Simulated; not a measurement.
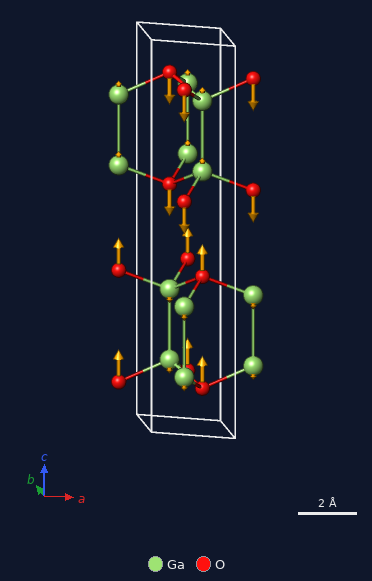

Phonons of solid GaO (a generated structure), at the zone centre. The optical levels lie at 19, 22 (×2), 75 (×2), 78 (×2), 196, 198, 403, 452 (×8), 477, 487, 491 cm⁻¹. One mode is drawn. The orange arrows give the relative displacements of the atoms. The picture is a ball-and-stick view of the cell of the calculation, seen from a free direction.

Computed with an electronic-structure code, DFT PBE, scalar-relativistic, plane waves, PAW. Settings: plane-wave cutoff 420 eV; k-point mesh 12 × 12 × 2; occupations fixed; no spin polarisation.

Frequencies are those without the non-analytic (LO–TO) term.

**Which of these frequencies is the drawn mode's?**

The level at 477 cm⁻¹. This is the B₁g mode, optical level 9 of 11, counted from below (close levels taken together), silent by symmetry (neither infrared- nor Raman-active). All motion is along c; atoms of one kind move against one another, with no net shift of any sublattice; the kinetic energy is shared as O 82 %, Ga 18 %.

Limits of the set-up: without a dispersion correction the spacing of layers or molecules that only dispersion holds together is unreliable.

Run time: the PBE phonon run behind this needed 7.4 min on 4 threads of Intel Xeon at 2.7 GHz, with a peak memory of 2.4 GiB. Launch command: `dft run input.yaml --threads 4 --pin off --max-ram 12288MiB --backend cpu --events-out ev --progress --plain --runs-dir out`. The host was shared with other jobs. The program was a development build.
